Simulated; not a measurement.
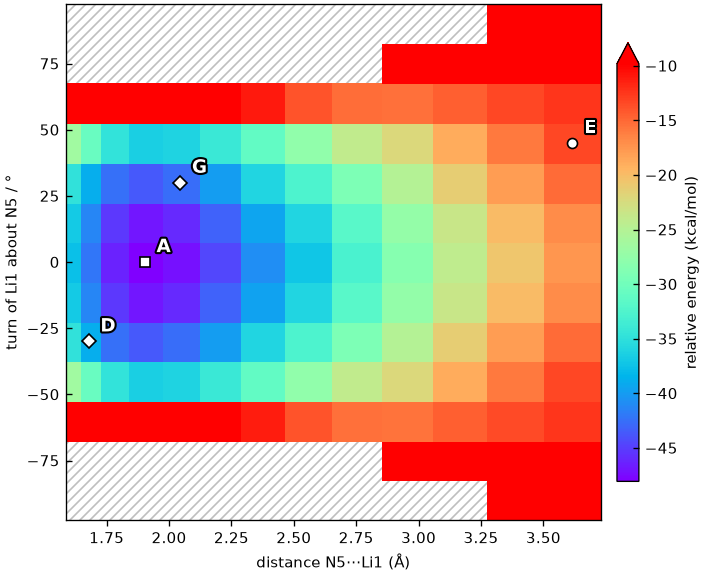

C₅H₅LiN, charge +1. The turn is about an axis along (−0.70, −0.70, 0.09) in the frame of the relaxed pair, normal to the line between the partners. Coordinates scanned: (1) distance N5···Li1; (2) turn of Li1 about N5. Grid: 13 × 13 points. At 40 points there is no value (left out of the scan, as a rule where atoms come close). Points are written as (first, second). All energies are given in kcal/mol relative to the ion and the molecule far apart, frozen as in the relaxed pair, each in its own basis (no counterpoise correction). Energies and slopes of some neighbouring points disagree (a jump in structure or state, or too coarse a mesh). These are results of an electronic-structure code, RKS PBE-D4/def2-SVPD, not measurements.

The picture shows one coloured cell a grid point, one colour for all values above the top of the scale, hatched blanks where no value was computed, lettered points.

Rank the lettered points by energy, lowest first.

Answer. A (−48.1 kcal/mol), G (−42.7 kcal/mol), D (−38.8 kcal/mol), E (−13.3 kcal/mol).

Time and hardware: a run of the calculation behind this (12 atoms in its input) took 12 min on one thread of Intel Xeon 6975P-C (Granite Rapids). Launch command: `dft run input.yaml --threads 1 --pin off --max-ram 2560MiB --backend cpu --events-out ev --progress --plain --runs-dir out`. The host was shared, and the program was a development build.
